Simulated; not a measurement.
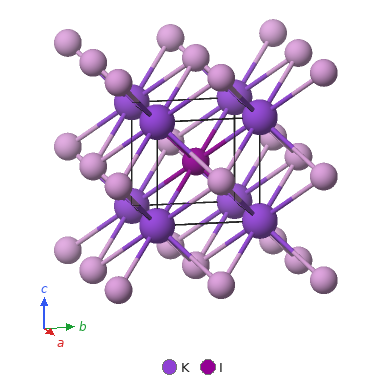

We look at a ball-and-stick model of the crystal slightly off an axis. One conventional unit cell is framed, with atoms on its boundary repeated. Every bond is drawn to its end, so some atoms lie outside the box, in fainter colours.

KI, caesium chloride (CsCl, B2) type, space group Pm-3m (No. 221), a = 4.426 Å, b = 4.426 Å, c = 4.426 Å, α = 90.00°, β = 90.00°, γ = 90.00°. The structure was taken from a structure type filled with these elements by a generator (whether the compound takes this form wasn't checked). The cell was then strained or its atoms displaced on purpose. It was run through an electronic-structure code as a DFT input.

This one geometry was computed with an electronic-structure code (DFT, plane waves, PAW) at three levels of theory: r2SCAN, PBE and HSE06. It was relaxed with r2SCAN and then strained.

> How does the band gap change with the level of theory?

PBE: a gap of 3.12 eV, indirect; r2SCAN: a gap of 3.80 eV, indirect; HSE06: a gap of 4.08 eV, indirect.

> Collect the results in a table.

| level | cutoff (eV) | k-mesh of the run's cell | gap (eV) | pressure (GPa) |
| --- | --- | --- | --- | --- |
| r2SCAN | 500 | 6×6×6 | 3.80 | -1.1 |
| PBE | 420 | 6×6×6 | 3.12 | -0.6 |
| HSE06 | 420 | 4×4×4 | 4.08 | -0.8 |

Gaps are taken on the k-mesh, the band path or extra points of each run.

Wall times with 2 atoms in the input: PBE single point, 1.5 s; r2SCAN single point, 3.3 s; HSE06 single point, 41 s. They ran on 4 threads (processor not recorded). Launch command: `dft run input.yaml --threads 4 --pin off --max-ram 3686MiB --backend cpu --events-out ev --progress --plain --runs-dir out`. Each time covers all that its run computed. The program was a development build.
